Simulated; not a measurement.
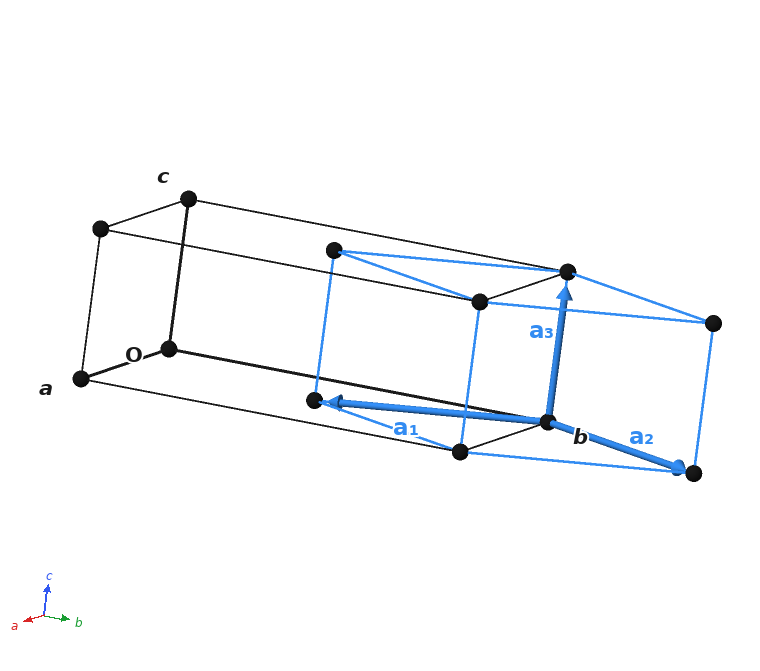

The conventional cell (thin) and a primitive cell (coloured, vectors a₁, a₂, a₃, drawn from the corner at b), with the lattice points alone. Crystal: Pb, the end point of a relaxation with DFT, revPBE, plane waves (420 eV) with PAW, scalar-relativistic; the starting structure was generated, so it need not be a known form of this composition. All values are computed from the atomic coordinates in the standard setting (tolerance 0.002 Å).

a = 3.453 Å, b = 11.210 Å, c = 3.586 Å, α = 90.00°, β = 102.47°, γ = 90.00°.

What is the centring, and how are the primitive vectors built?

Answer. C, C-centred monoclinic, with lattice points at (0, 0, 0), (1/2, 1/2, 0). a₁ = 1/2 a − 1/2 b; a₂ = 1/2 a + 1/2 b; a₃ = c.

Give the primitive cell's size and content.

Answer. Edges 5.865, 5.865, 3.586 Å; angles 93.65°, 93.65°, 145.76°; volume 67.75 Å³, 1/2 of the conventional cell; 2 of its 4 atoms.

The revPBE relaxation behind this (2 atoms in its input) needed 2.4 min (wall time) on 2 threads of Arm Neoverse V2. The host was shared, so the time is rough. The program was a development build.
